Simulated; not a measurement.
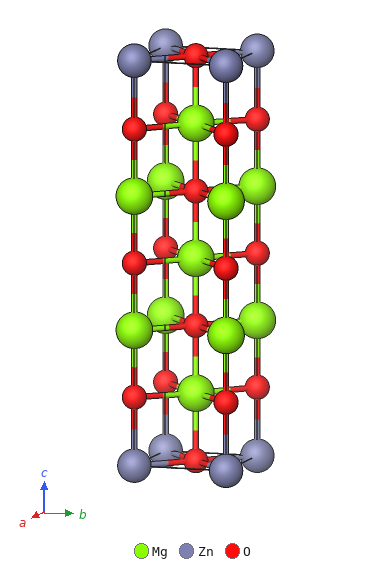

The image is a ball-and-stick drawing of a crystal, viewed slightly off an axis. Lines trace the edges of the conventional unit cell.

Mg5ZnO6, space group P4/mmm (No. 123), a = 3.019 Å, b = 3.019 Å, c = 12.799 Å, α = 90.00°, β = 90.00°, γ = 90.00°. The structure was taken from a structure type filled with these elements by a generator (whether the compound takes this form wasn't checked). Earlier steps of the study, as a rule a relaxation of our own, may have changed the cell and positions, so they can lie some per cent off the listed ones. An electronic-structure calculation with the program was run on it.

This one geometry was computed with an electronic-structure code (DFT, plane waves, PAW) at three levels of theory: r2SCAN, PBE and LDA.

**Which level gives the highest pressure at this volume, and what does that say about its equilibrium volume?**

Highest: PBE (0.0 GPa), which points to the largest equilibrium volume. Lowest, with the smallest volume: LDA (-10.8 GPa). Levels within 0.5 GPa of each other can't be told apart.

**How does the band gap change with the level of theory?**

LDA: a gap of 2.62 eV, indirect; PBE: a gap of 2.68 eV, indirect; r2SCAN: a gap of 3.37 eV, indirect.

**Collect the results in a table.**

| level | cutoff (eV) | k-mesh of the run's cell | gap (eV) | pressure (GPa) |
| --- | --- | --- | --- | --- |
| r2SCAN | 500 | 8×8×2 | 3.37 | -5.8 |
| PBE | 420 | 8×8×2 | 2.68 | 0.0 |
| LDA | 420 | 8×8×2 | 2.62 | -10.8 |

Gaps are taken on the k-mesh, the band path or extra points of each run.

Wall times with 12 atoms in the input: LDA single point, 1.7 min; PBE single point, 2 min; r2SCAN single point, 2.8 min. They ran on one thread of Intel Xeon at 2.5 GHz (Skylake/Cascade Lake). Launch command: `dft run input.yaml --threads 1 --pin off --max-ram 2560MiB --backend cpu --events-out ev --progress --plain --runs-dir out`. The times give a sense of scale, and aren't a controlled comparison. The hosts were shared, and the program was a development build.
